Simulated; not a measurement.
System: W.

```yaml
crystal:
  lattice:
    - [4.68692, 0.00000, 0.00000]
    - [-2.34346, 4.05899, 0.00000]
    - [0.00000, 0.00000, 2.60967]
  atoms:
    - { symbol: W, position: [0.00000, 0.00000, 0.00000] }
    - { symbol: W, position: [0.33333, 0.66667, 0.50000] }
    - { symbol: W, position: [0.66667, 0.33333, 0.50000] }
```

Space group P6/mmm; set up as W, omega (AlB2-type); a generated structure, not necessarily the stable one; a base cell at its own volume.

Method: DFT, PBE, plane waves (420 eV) with PAW, scalar-relativistic.

Predict the valence pseudo-density and electron localisation function between the atoms.

W–W (2.61 Å): ρ at the midpoint is about 0.53 e/Å³; the ELF is about 0.40 at the midpoint.

Does the calculation make it a metal, or give it a gap?

It is metallic or semimetallic at this level of theory: no gap opens.

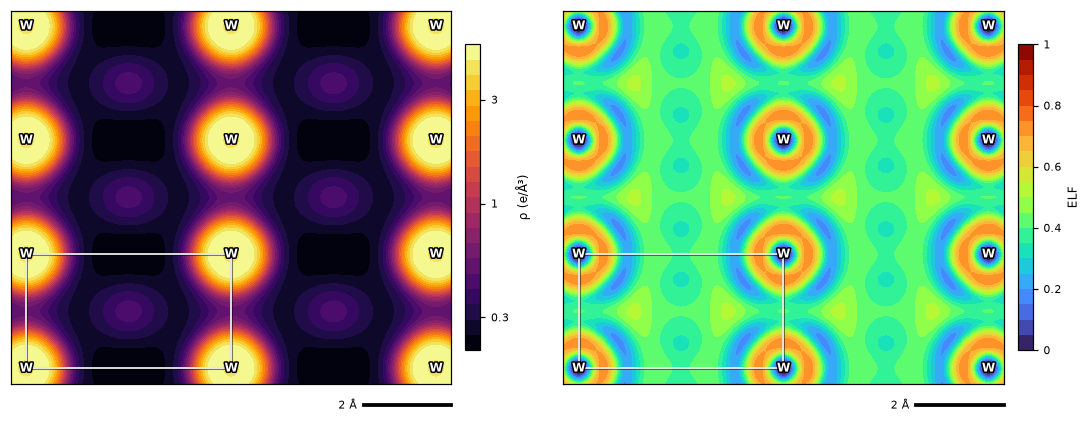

Computed valence pseudo-density and electron localisation function on the (010) plane of the conventional cell, in this order. 

Cost: the PBE equation of state behind this (3 atoms in its input) took 11 s of wall time on one thread of Intel Xeon Platinum 8259CL (Skylake/Cascade Lake). The host was shared, so the time is rough. The program was a development build.
